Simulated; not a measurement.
Input

```
crystal:
  lattice:
    - [4.906719086, 0.0, 0.0]
    - [-2.453359543, 4.2493433777, 0.0]
    - [0.0, 0.0, 5.6037494062]
  atoms:
    - { symbol: Er, position: [0.3333333333, 0.6666666667, 0.25] }
    - { symbol: Er, position: [0.6666666667, 0.3333333333, 0.75] }
    - { symbol: Si, position: [0.3333333333, 0.6666666667, 0.75] }
    - { symbol: Si, position: [0.6666666667, 0.3333333333, 0.25] }
    - { symbol: Si, position: [0.0, 0.0, 0.0] }
    - { symbol: Si, position: [0.0, 0.0, 0.5] }
basis:
  ecutwfc: 770
kpoints:
  mp_grid: { grid: [12, 12, 8] }
hamiltonian:
  xc: pbe
  pseudopotentials:
    kind: paw
    paw: { Er: "pseudopotentials/pbe/nc/lanthanide_3plus/Er.nc.paw" }
scf:
  occupations: { method: gaussian, width: 0.1 }
output:
  forces: true
  stress: true
  eigenvalues: true
  write_density: true
  write_potential: true
  elf: true
  volumetric_format: npy
relax:
  adjacent_minimum: "off"
  f_tol: 0.01
  max_steps: 80
  cell: { stress_tol: 0.05 }
```

Command:

```sh
dft run input.yaml --threads 1 --pin off --max-ram 2560MiB --backend cpu --events-out ev --progress --plain --runs-dir out
```

Below, planes, directions and counts refer to the conventional cell (a = 4.90 Å, b = 4.90 Å, c = 5.61 Å, α = 90.00°, β = 90.00°, γ = 120.00°).

The fields are those of the run's last geometry, not of the input's.

Space group P6₃/mmc; a structure generated by program, which may or may not match a known phase; computed without spin polarisation; no Hubbard U on the f states and no spin–orbit coupling.

These are results of DFT PBE, scalar-relativistic, plane waves, PAW; 4f electrons in the core of a trivalent norm-conserving potential, not measurements.

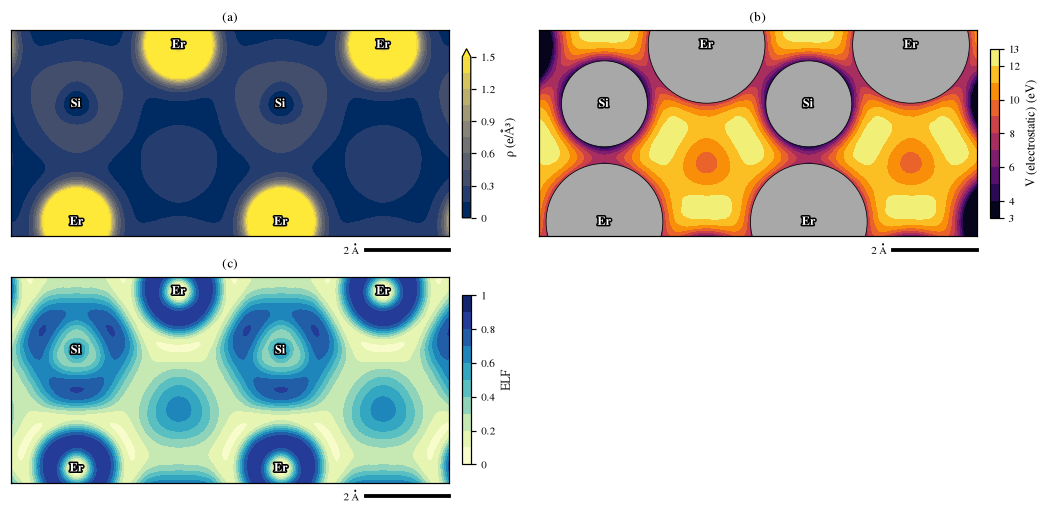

ErSi2. (a) valence charge density (pseudo); (b) electrostatic potential (local pseudopotential plus Hartree) felt by an electron; (c) ELF on the (001) plane of the conventional cell. Grey discs cover the atomic cores in the potential map.

The density is the valence pseudo-density of a pseudopotential calculation; it isn't the true density close to the nuclei.

> Read the bonding off the picture.

- Atoms in the plane: Er and Si.
- Er–Si (2.83 Å): the density is about 0.24 e/Å³ at the midpoint; the ELF peaks at about 0.80 in the valence shell of Si, 1.0 Å from its nucleus, and is about 0.35 at the midpoint.
- Between the atoms the lowest density in this plane is 0.12 e/Å³.
- The features right at Er lie inside the core regions, where the map follows smoothed inner orbitals and isn't to be read closely.
- Outside the cores the potential energy rises away from the atoms and is highest about 1.7 Å from the nearest atoms; its zero is arbitrary.

> Does the calculation give a band gap?

It has no gap at the Fermi level at this level of theory.

The PBE cell relaxation behind this (6 atoms in its input) needed 5.3 min of wall time on one thread of Intel Xeon at 2.5 GHz (Skylake/Cascade Lake), with a peak memory of 0.82 GiB. The host was shared, and the program was a development build.
